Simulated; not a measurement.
System: TiCo, space group R-3m (No. 166) (cell built by us, not taken from a database).

Starting cell:
```xyz
2
Lattice="1.5616 1.5616 3.5763 1.5616 3.5763 1.5616 3.5763 1.5616 1.5616" Properties=species:S:1:pos:R:3 pbc="T T T"
Co    0.0000    0.0000    0.0000
Ti    3.3498    3.3498    3.3498
```

Computed with an electronic-structure code: several magnetic starts of one crystal ranked with cell and atoms relaxed in each order, signs over the magnetic atoms (u up, d down), a propagation vector with a half doubling the cell with reversed moments; plane-wave DFT of a periodic cell. Level: r2SCAN.

cell charge 0 e; exact exchange fraction 0; dispersion correction none; potentials PAW default; wave cutoff 500 eV; k mesh 18x18x18; occupation rule Gaussian; occupation width 0.1 eV.

The k mesh is that of the cell as given; doubled cells use half as many points along the doubled vectors; key: 1 = non-magnetic; 2 = ferromagnetic; 3 = antiferromagnetic doubled q=(1/2 1/2 1/2).

Describe the result: the energy above the lowest of each magnetic start.

Among these starts the lowest are no. 3 and no. 2, which are equal within what the calculation resolves; no. 1 is 38.2 meV/atom higher.

| magnetic start | energy above the lowest (meV/atom) | largest site moment (μB) | final order |
| --- | --- | --- | --- |
| no. 1 | 38.2 | 0.000 | non-magnetic |
| no. 2 | 0.3 | 1.236 | ferromagnetic |
| no. 3 | 0.0 | 1.240 | antiferromagnetic |

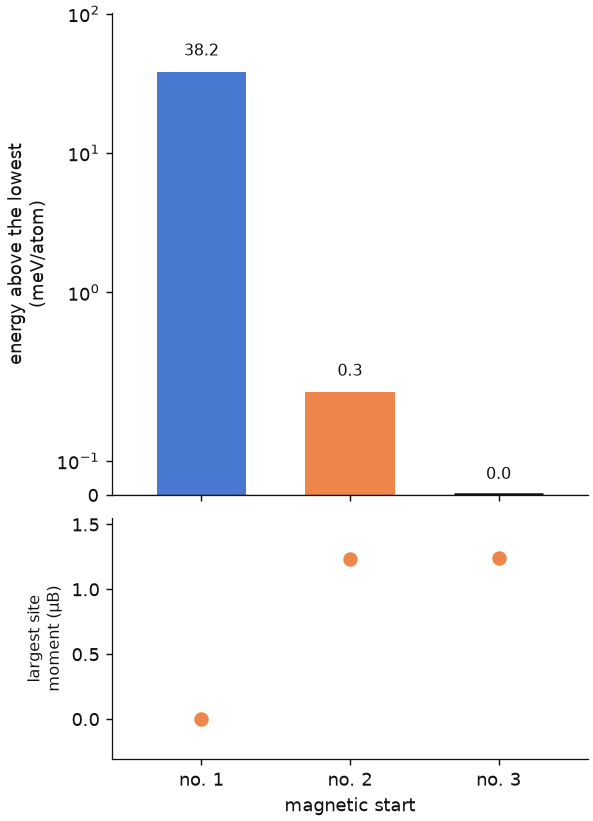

The energy axis is linear near zero and logarithmic beyond.

Caveats: the state may not be the lowest.

Time and hardware: 3 timed runs behind this (r2SCAN cell relaxation; inputs of 2 to 4 atoms) took 1.7 to 4.3 min of wall time each, on one thread of Intel Xeon 6975P-C (Granite Rapids). Launch command: `dft run input.yaml --threads 1 --pin off --max-ram 2560MiB --backend cpu --events-out ev --progress --plain --runs-dir out`. The hosts were shared with other jobs. The program was a development build.
